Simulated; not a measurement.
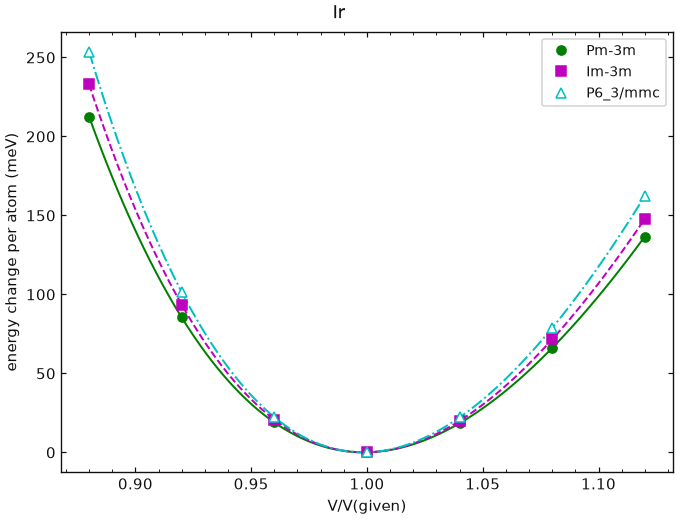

Computed with an electronic-structure code: plane-wave DFT, scalar-relativistic PAW made under PBE with cores redone for the functional, no dispersion; the given relaxed cell is scaled uniformly, energy at zero smearing counts from the unscaled cell, pressure at the given Fermi-Dirac smearing is positive in compression. Level: BLYP, no spin polarisation.

wave cutoff 420 eV; smearing width 0.1 eV.

**Figure.** Energy change per atom against V/V(given), with one curve for each structure, for Ir. Each energy curve has its own zero, so the curves don't rank the structures.

Settings that differ: Pm-3m: k mesh 13×13×13; Im-3m: k mesh 16×16×16; P6_3/mmc: k mesh 15×15×4; V(given) differs: Pm-3m 17.93 Å³/atom, Im-3m 15.88 Å³/atom, P6_3/mmc 15.29 Å³/atom.

The fitted equilibrium volumes, smallest first, are P6_3/mmc 15.27, Im-3m 15.86, Pm-3m 17.90 Å³/atom. The fitted bulk moduli, smallest first, are Pm-3m 209, Im-3m 257, P6_3/mmc 291 GPa.

Time and hardware: 21 timed runs behind this (BLYP equation of state) took 0.61 to 4.7 s of wall time each (median 1.1 s), on 2 threads of Arm Neoverse V1 or Arm Neoverse V2. The hosts were shared, and the program was a development build.
